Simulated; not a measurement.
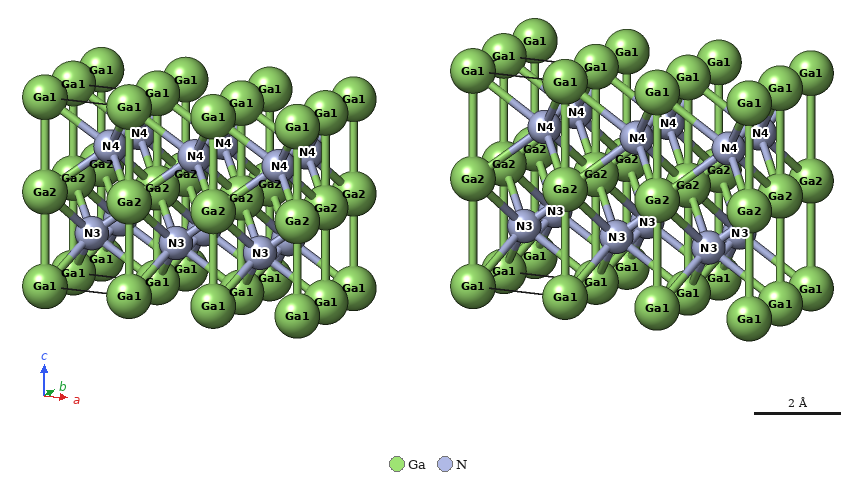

Two geometries of crystalline GaN (built on the NiAs type), drawn at one scale. One is the start of a relaxation, the other its converged end. The picture is a ball-and-stick view of the cell of the calculation, repeated 3 × 2 × 1 with one cell outlined, seen slightly off an axis.

Computed with DFT, PBE, plane waves, PAW. Set-up: plane-wave cutoff 420 eV; k-point mesh 12 × 12 × 6; occupations fermi dirac; smearing width 0.02 eV; no spin polarisation; cell and atoms relaxed; force threshold 0.005 eV/Å.

### Which geometry has the lower energy?

The right one is the relaxed one. Over 8 accepted moves (10 points after the start) the energy falls by 833 meV per atom. All forces vanish by symmetry, so only the cell relaxes. The pressure goes from 128.16 to 0.03 GPa. At 2 points the geometry stayed and the basis and grid were re-selected for the new cell (energy shift of 41.8 meV per atom at most each time). No atom moves by more than 0.005 Å relative to the cell. The drawn cell changes as follows: a = b 2.745 → 3.005 Å (+9.5 %), c 4.474 → 5.095 Å (+13.9 %); the volume changes by +36.5 %. Among the contacts that change: Ga1–Ga2 2.237 → 2.548 Å, Ga1–N3 1.940 → 2.152 Å. Among the angles between lasting bonds that change: Ga1–N3–Ga2 70.4° → 72.6°. The space group stays P6_3/mmc (No. 194).

Run time: the PBE relaxation behind this (4 atoms in its input) took 6.4 s of wall time on 2 threads (processor not recorded). The program was a development build.
